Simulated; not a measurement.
```
Co Ca S O
1.0
     3.75198    0.00000    0.00000
    -1.87599    3.24931    0.00000
     0.00000    0.00000   11.34925
Co Ca S O
2 2 2 2
Cartesian
  0.0000 0.0000 10.6701
  0.0000 0.0000 4.9955
  0.0000 2.1662 2.3501
  1.8760 1.0831 8.0247
  1.8760 1.0831 0.3202
  0.0000 2.1662 5.9948
  0.0000 0.0000 8.8025
  0.0000 0.0000 3.1279
```

Space group P6₃mc; built by placing these elements on a known structure type; not relaxed (largest force 0.8 eV/Å); computed pressure about −7 GPa in this cell; computed without spin polarisation.

All numbers below come from an electronic-structure code, DFT, PAW plane waves, HSE06.

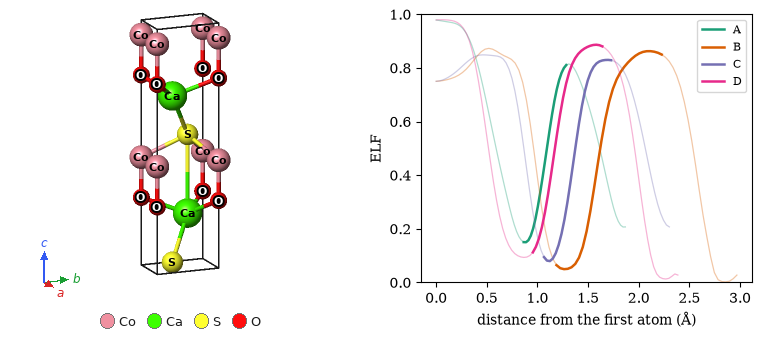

CaCoSO. Electron localisation function along straight lines between neighbouring atoms. Thin, pale parts lie inside the atomic spheres. The structure is drawn too.

Core electrons are frozen (PAW), and the valence fields are smoothed inside the atomic spheres.

> Which curve belongs to which contact (Ca–O, Ca–S, Co–O and Co–S)? The first atom named is at distance zero.

Curve A: Co–O (1.87 Å): the ELF peaks at about 0.80 in the valence shell of O, 0.6 Å from its nucleus, and is about 0.15 at the midpoint (no localised pair shows between them). Curve B: Ca–S (2.97 Å): the ELF peaks at about 0.85 in the valence shell of S, 0.9 Å from its nucleus, and drops to about 0.05 between the two atoms (no localised pair shows between them). Curve C: Ca–O (2.30 Å): the ELF peaks at about 0.85 in the valence shell of O, 0.6 Å from its nucleus, and drops to about 0.10 between the two atoms: no shared electron pair shows on this line. Curve D: Co–S (2.39 Å): the ELF peaks at about 0.90 in the valence shell of S, 0.8 Å from its nucleus, and is about 0.55 at the midpoint.

Timing: the run behind this (8 atoms in its input) took 49 s of wall time on 2 threads (processor not recorded). The program was a development build.
